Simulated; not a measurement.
W: geometry relaxation (part 2 of 2)

The same run, continued: W (I4₁/amd, 2 atoms in the cell); DFT, PBE, PAW with the program's default frozen-core files, scalar-relativistic, no spin polarisation; cutoff 420 eV, 16×16×16 k-mesh, Fermi–Dirac smearing of 0.05 eV. Its volume is 0.84 times that of the source entry. It belongs to a series of runs on one base structure; here: shape and atoms relaxed at 0.84 of the volume.

Geometry of the input (Å; fractional positions):
```
-2.4147  2.4147  1.2690
2.4147  -2.4147  1.2690
2.4147  2.4147  -1.2690
W  -0.3750  -0.1250  -0.2500
W  0.3750  0.1250  0.2500
```

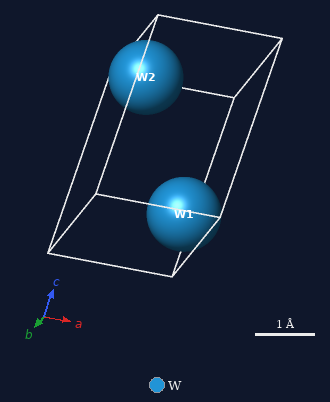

The geometry at step 2 of the log (ball-and-stick view of the reduced cell, seen at an oblique angle; atoms are numbered from 1 in the order of the input).

Output, continued
```
relax step   3: F+E_penalty+E_count = -20766.52859310 eV  Δ(F+E_penalty+E_count) = -5.990e-5 eV  max|allowed force component| = 6.939e-18 eV/Å  Δτ_max = 0.0000 Å  P = +57.313 GPa  Ω = 29.599 Å³  energy of the carried Pulay correction = -4.165e-6 eV  fix = [volume]  reactions: volume +57.313 GPa  (6 SCF iters, dr2 threshold 2.00e-7 eV, accepted)
Initial wavefunctions: pseudopotential atomic-orbital guess (no wavefunctions were taken with the density)
iter 1 solved again at ethr=2.74e-8 eV; its pass at ethr=3.10e-3 eV (dr2=7.67e-6 eV) is discarded
SCF iter   1: F=—  HF=-20766.528597 eV  |F-HF|=—  |Δ(HF+E_count)|=         —  Δρ=1.32e-5  dr2=7.06e-9  ethr=2.74e-8  ⟨swp⟩=3.6  Hψ=45643  notcnv=0
preconditioner: auto → none  [metal: Δε(μ)=0.010 eV  Ē_g=6.015 eV  σ=0.050 eV  W_gap=0.05  n_scr=8 (ndim 8)  ℏωp=23.6 eV  f_vac=0.000  D(μ)=1.52/eV (n_scr^D=16)]
SCF iter   2: F=—  HF=-20766.528596 eV  |F-HF|=—  |Δ(HF+E_count)|=   2.42e-7  Δρ=6.43e-6  dr2=1.59e-9  ethr=2.52e-11  ⟨swp⟩=2.8  Hψ=11986  notcnv=0
SCF iter   3: F=—  HF=-20766.528596 eV  |F-HF|=—  |Δ(HF+E_count)|=   1.21e-9  Δρ=6.38e-7  dr2=6.53e-11  ethr=5.68e-12  ⟨swp⟩=2.8  Hψ=11038  notcnv=0
iter 4 did not close the SCF: its close was put off for the readings that it lacked (scf_convergence_deferred on its scf_iter line)
SCF iter   4: F=-20766.528596 eV  HF=-20766.528596 eV  |F-HF|=7.28e-12  |Δ(HF+E_count)|=  3.64e-12  Δρ=1.63e-7  dr2=2.67e-12  ethr=1.00e-12  ⟨swp⟩=1.3  Hψ=7191  notcnv=0
iter 5 did not close the SCF: its close was put off for the readings that it lacked (scf_convergence_deferred on its scf_iter line)
SCF iter   5: F=-20766.528596 eV  HF=-20766.528596 eV  |F-HF|=0.00e0  |Δ(HF+E_count)|=  3.64e-12  Δρ=2.40e-8  dr2=5.66e-14  ethr=1.00e-12  ⟨swp⟩=1.0  Hψ=6282  notcnv=0
iter 6 did not close the SCF: its close was put off for the readings that it lacked (scf_convergence_deferred on its scf_iter line)
SCF iter   6: F=-20766.528596 eV  HF=-20766.528596 eV  |F-HF|=7.28e-12  |Δ(HF+E_count)|=    0.00e0  Δρ=2.94e-9  dr2=1.97e-15  ethr=1.00e-12  ⟨swp⟩=1.0  Hψ=6282  notcnv=0
iter 7 did not close the SCF: its close was put off for the readings that it lacked (scf_convergence_deferred on its scf_iter line)
SCF iter   7: F=-20766.528596 eV  HF=-20766.528596 eV  |F-HF|=0.00e0  |Δ(HF+E_count)|=  1.09e-11  Δρ=5.44e-10  dr2=5.70e-17  ethr=1.00e-12  ⟨swp⟩=1.0  Hψ=6282  notcnv=0
SCF iter   8: F=-20766.528596 eV  HF=-20766.528596 eV  |F-HF|=7.28e-12  |Δ(HF+E_count)|=  3.64e-12  Δρ=1.37e-10  dr2=4.64e-18  ethr=1.00e-12  ⟨swp⟩=2.2  Hψ=15958  notcnv=0
SCF 4 converged in 8 iterations: F = -20766.528596 eV  dr2 = 4.64e-18
relax step   4: F+E_penalty+E_count = -20766.52859640 eV  Δ(F+E_penalty+E_count) = -3.309e-6 eV  max|allowed force component| = 3.469e-18 eV/Å  Δτ_max = 0.0000 Å  P = +57.312 GPa  Ω = 29.599 Å³  fix = [volume]  reactions: volume +57.312 GPa  stress off target by 8.97e-3 GPa on what of the cell is left free  SCF on the basis re-selected at this cell (its energy is not comparable with the rows above)  (8 SCF iters)
basis re-selected at this cell: Δ(F+E_penalty+E_count) = -3.309e-6 eV, ΔP = -0.001 GPa vs the last step (what re-selecting the basis moved, of the pressure what is left beyond the Pulay correction that the steps carried, after the strain that the cell walked since its last selection, with what the two solves' SCF thresholds leave and, on support functions, any second-order correction that the steps lacked; it is no measure of the basis error at this ecutwfc). This SCF's stress stands 8.97e-3 GPa from its target on what of the cell is left free (relax.cell.stress_tol is 8.00e-2 GPa) and its largest allowed force component is 3.47e-18 eV/Å (relax.f_tol is 5.00e-3 eV/Å): within both
SCF converged after 8 iterations
Free energy (F): -20766.528596 eV
Harris-Foulkes:  -20766.528596 eV  (|F-HF|=7.28e-12)
Internal energy: -20766.515992 eV  (E = F + TS)
E sigma→0 (E₀):  -20766.522294 eV
Entropy (-TS):   -0.012604 eV (-6.302 meV/atom)
Fermi energy:    24.382758 eV
--- Per-component energies (eV) ---
  E_band       = -111.611105
  E_kinetic    = 915.367003
  E_local      = -1179.132306  (includes V_loc(G=0)·N_el)
  E_nonlocal   = 7.524510
  E_hartree    = 439.909252
  E_xc         = -537.501691
  E_vxc        = -482.538623  (∫ρ·V_xc dr)
  E_paw        = -17127.569693  (= ΣΔE_a)
  E_vpaw       = -252.650055  (= ΣTr[D̂ρ^β])
  E_aug_tail   = -0.000139  (compensation charges beyond the density's cutoff)
  E_ewald      = -3285.112929
  E_smearing   = -0.012604  (= −TS)
  E_closure    = 0.000000  (closes the sum)
  Σ components = -20766.528596   (vs F -20766.528596, Δ=0.00e0)
--- Forces (eV/Å), atoms counted from 1 ---
  atom   1  W     -0.00000000     0.00000000     0.00000000
  atom   2  W      0.00000000     0.00000000     0.00000000
  max |Σ_I F_I| component: 2.08e-17 eV/Å
--- Stress (GPa, compression-positive) ---
       57.316821      -0.000000       0.000000
       -0.000000      57.316821      -0.000000
        0.000000      -0.000000      57.303370
  P = ⅓ Tr σ = 57.3123 GPa (573.123 kbar)
--- Band table (eV; the first three rows and the last of 349) ---
  k-point 0: bands = ["-49.4907", "-49.0939", "-14.5939", "-14.5939", "-12.8378", "-12.8378", "-12.8274", "-12.8082", "14.5983", "17.4005", "19.6902", "19.9931", "21.1067", "26.7809", "26.7809", "26.8912", "26.8912", "30.4931"]
  k-point 1: bands = ["-49.4869", "-49.0977", "-14.5812", "-14.5801", "-12.9038", "-12.8597", "-12.8068", "-12.7797", "14.6833", "17.4704", "19.7436", "19.9662", "21.0782", "26.8104", "26.8378", "26.9400", "26.9464", "30.3484"]
  k-point 2: bands = ["-49.4756", "-49.1090", "-14.5433", "-14.5391", "-12.9941", "-12.9242", "-12.8026", "-12.7435", "14.9339", "17.6749", "19.8928", "19.9033", "21.0018", "26.8865", "26.9943", "27.0813", "27.0931", "29.2500"]
  k-point 348: bands = ["-49.2893", "-49.2893", "-14.9266", "-14.9266", "-12.8287", "-12.8287", "-12.6250", "-12.6250", "18.2522", "18.2522", "21.2909", "21.2909", "23.8968", "23.8968", "25.5820", "25.5820", "27.6708", "27.6708"]
--- Relaxed structure (3 steps of the walk, 3 accepted, 1 SCFs on fresh bases) ---
  F+E_penalty+E_count = -20766.52859640 eV   max|allowed force component| = 3.469e-18 eV/Å   (the final SCF, on the basis selected at the relaxed cell)
  cell:  # Å, volume = 29.5986 Å³
    - [-2.4100286406553844, 2.4100286406553844, 1.2739937374986026]
    - [2.4100286406553844, -2.4100286406553844, 1.2739937374986026]
    - [2.4100286406553844, 2.4100286406553844, -1.2739937374986026]
  atoms:
    - { symbol: W, position: [-0.37500000000000006, -0.12499999999999997, -0.25000000000000006] }
    - { symbol: W, position: [0.37500000000000006, 0.12499999999999997, 0.25000000000000006] }
```

File rho_z.tsv
```
# z_ang	rho[e/angstrom^3]
# format = dft-planar-average/11
# lattice	-2.410028641	2.410028641	1.273993737
# lattice	2.410028641	-2.410028641	1.273993737
# lattice	2.410028641	2.410028641	-1.273993737
# sites	2
# site	74	0.000000000	-1.205014320	-0.318498434
# site	74	-0.000000000	1.205014320	0.318498434
0.000000	5.513186e-1
0.145545	6.100607e-1
0.291089	7.659412e-1
0.436634	9.634119e-1
0.582179	1.131181e0
0.727723	1.225185e0
0.873268	1.255349e0
1.018813	1.246255e0
1.164358	1.187899e0
1.309902	1.054996e0
1.455447	8.639595e-1
1.600992	6.786355e-1
1.746536	5.663355e-1
1.892081	5.663355e-1
2.037626	6.786355e-1
2.183170	8.639595e-1
2.328715	1.054996e0
2.474260	1.187899e0
2.619804	1.246255e0
2.765349	1.255349e0
2.910894	1.225185e0
3.056439	1.131181e0
3.201983	9.634119e-1
3.347528	7.659412e-1
3.493073	6.100607e-1
```

File v_z.tsv
```
# z_ang	v_es[eV]	v_tot[eV]
# format = dft-planar-average/11
# xc	pbe
# density_cutoff_ev	1680
# datasets	W=:simpson_from_first_knot:soft
# lattice	-2.410028641	2.410028641	1.273993737
# lattice	2.410028641	-2.410028641	1.273993737
# lattice	2.410028641	2.410028641	-1.273993737
# sites	2
# site	74	0.000000000	-1.205014320	-0.318498434
# site	74	-0.000000000	1.205014320	0.318498434
0.000000	1.540461e1	2.780335e0
0.145545	1.468755e1	1.849280e0
0.291089	1.288581e1	-5.231347e-1
0.436634	1.071090e1	-3.394754e0
0.582179	8.702614e0	-5.995548e0
0.727723	7.235368e0	-7.853336e0
0.873268	6.558652e0	-8.692646e0
1.018813	6.787965e0	-8.410037e0
1.164358	7.882212e0	-7.039316e0
1.309902	9.660443e0	-4.763094e0
1.455447	1.180496e1	-1.954048e0
1.600992	1.387817e1	7.878877e-1
1.746536	1.521920e1	2.540568e0
1.892081	1.521920e1	2.540568e0
2.037626	1.387817e1	7.878877e-1
2.183170	1.180496e1	-1.954048e0
2.328715	9.660443e0	-4.763094e0
2.474260	7.882212e0	-7.039316e0
2.619804	6.787965e0	-8.410037e0
2.765349	6.558652e0	-8.692646e0
2.910894	7.235368e0	-7.853336e0
3.056439	8.702614e0	-5.995548e0
3.201983	1.071090e1	-3.394754e0
3.347528	1.288581e1	-5.231347e-1
3.493073	1.468755e1	1.849280e0
```

Trajectory as extended XYZ (Å, eV, eV/Å), 4 frames, from step=1 to step=4
```
2
Lattice="-2.4147 2.4147 1.2690 2.4147 -2.4147 1.2690 2.4147 2.4147 -1.2690" Properties=species:S:1:pos:R:3:forces:R:3 step=1 energy=-20766.52762 pressure_GPa=57.36
W     0.0000   -1.2074   -0.3173    0.0000   0.0000   0.0000
W     0.0000    1.2074    0.3173    0.0000   0.0000   0.0000
2
Lattice="-2.4089 2.4089 1.2752 2.4089 -2.4089 1.2752 2.4089 2.4089 -1.2752" Properties=species:S:1:pos:R:3:forces:R:3 step=2 energy=-20766.52853 pressure_GPa=57.31
W     0.0000   -1.2044   -0.3188    0.0000   0.0000   0.0000
W     0.0000    1.2044    0.3188    0.0000   0.0000   0.0000
2
Lattice="-2.4100 2.4100 1.2740 2.4100 -2.4100 1.2740 2.4100 2.4100 -1.2740" Properties=species:S:1:pos:R:3:forces:R:3 step=3 energy=-20766.52859 pressure_GPa=57.31
W     0.0000   -1.2050   -0.3185    0.0000   0.0000   0.0000
W     0.0000    1.2050    0.3185    0.0000   0.0000   0.0000
2
Lattice="-2.4100 2.4100 1.2740 2.4100 -2.4100 1.2740 2.4100 2.4100 -1.2740" Properties=species:S:1:pos:R:3:forces:R:3 step=4 energy=-20766.52860 pressure_GPa=57.31
W     0.0000   -1.2050   -0.3185    0.0000   0.0000   0.0000
W     0.0000    1.2050    0.3185    0.0000   0.0000   0.0000
```

Key numbers

| quantity | value |
| --- | --- |
| outcome | converged |
| space group (tolerance 0.01 Å) | I4₁/amd (141) |
| electrons treated | 28 |
| free energy | −20766.5286 eV |
| Fermi energy | 24.383 eV |
| pressure | 57.31 GPa |
| final volume | 29.60 Å³ |
| largest force (length of the vector) at the end | under 0.001 eV/Å |
| final cell | a = 3.639 Å, b = 3.639 Å, c = 3.639 Å, α = 97.04°, β = 97.04°, γ = 139.01° |
| hardware | 1 thread of Intel Xeon @ 2.90GHz (Ice Lake), 64 GiB of memory available, shared host |
| wall time | 31 s |
| peak memory | 0.5 GiB |

Remarks

Spin–orbit coupling is left out, which matters for W. The cell is under a pressure of 57 GPa at this level, so it is not at its volume of zero pressure.
